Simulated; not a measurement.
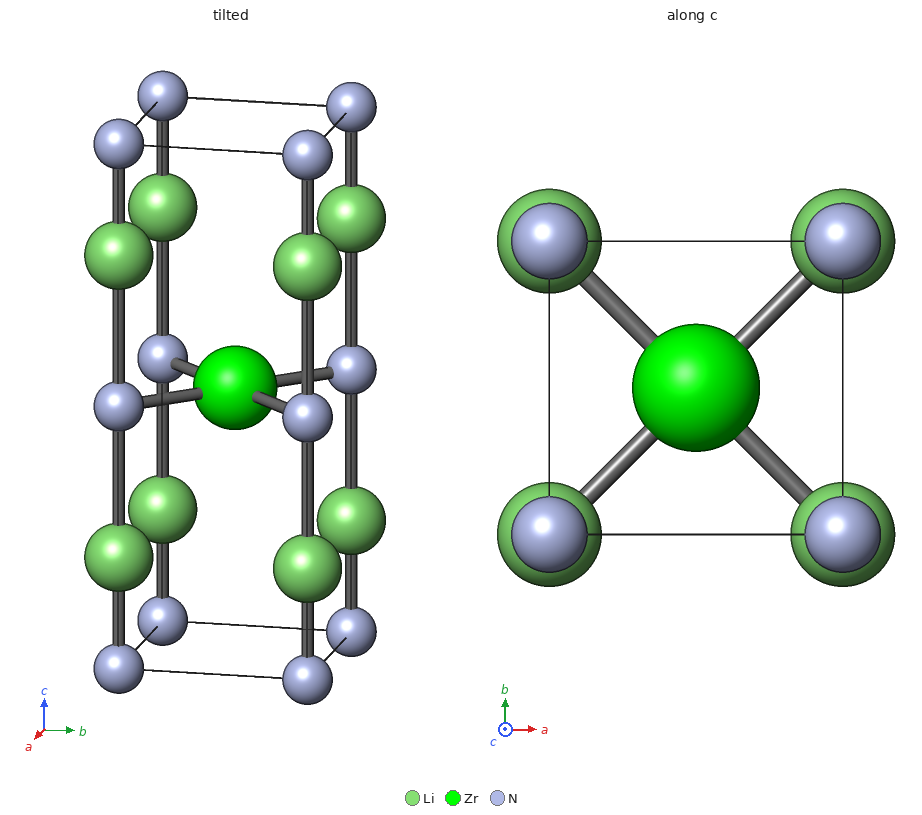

The crystal in a ball-and-stick representation, seen slightly off an axis and along the c axis. The conventional unit cell is outlined; an atom on or near a face, edge or corner is repeated at each equivalent position. Cell: a = 3.09 Å, b = 3.09 Å, c = 8.64 Å, α = 90.00°, β = 90.00°, γ = 90.00°.

The cell started as a random cell made by a generator, so it need not be a real form of the compound. Earlier steps of the study may have refined or changed the cell and positions. A calculation with the program used it as input.

Q: What structure is drawn here?

A: The formula is Li₂ZrN₂. The lattice is primitive tetragonal and the space group P4/mmm (No. 123). The cell has 5 atoms, namely 2 Li, 1 Zr, 2 N. Li is coordinated by two N in a nearly linear arrangement at about 1.8 to 2.5 Å. The Zr atoms are each bonded to four Zr and four N (about 3.1 Å to Zr, 2.2 Å to N). N takes two kinds of site: 1a with two Li in a linear arrangement at about 1.8 Å; 1b with four Zr and two Li in a distorted octahedral arrangement (about 2.2 Å to Zr, 2.5 Å to Li). With all bonds counted the structure is a three-dimensional framework. Leaving out the bonds to Li, what remains is ZrN layers parallel to (001).

Method used: unnamed code, DFT PBE, scalar-relativistic, plane waves, PAW. It ran with 420 eV cutoff, k-points on a 12×12×6 grid, Gaussian smearing of 0.1 eV, no spin polarisation.

Q: Predict the gap.

A: No gap: in this calculation bands cross the Fermi level.

Q: What does a Bader analysis give?

A: Li +0.84 e; Zr +1.30 e; N -2.00 to -0.99 e.

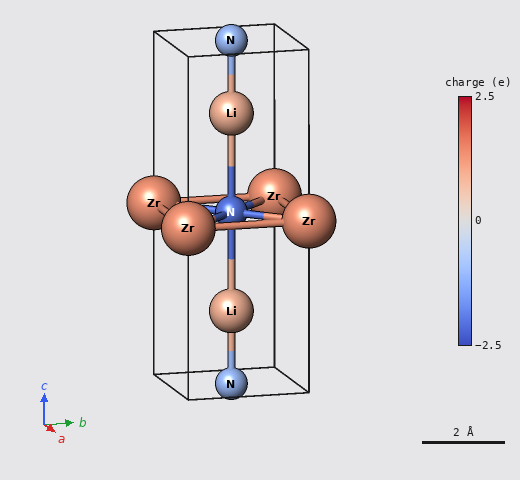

The atoms coloured by those charges. The run's cell of 5 atoms is drawn, so axes and origin can differ from the first picture.

Q: Is the structure in equilibrium?

A: Yes. All forces vanish to within 0.01 eV/Å. The pressure is 0.0 GPa, close to zero.

Time and hardware: the PBE single point behind this (5 atoms in its input) took 64 s of wall time on one thread of Arm Neoverse V2, with a peak memory of 0.51 GiB. Command: `dft run input.yaml --threads 1 --pin off --max-ram 2048MiB --backend cpu --events-out ev --progress --plain --runs-dir out`. The host was shared, and the program was a development build.
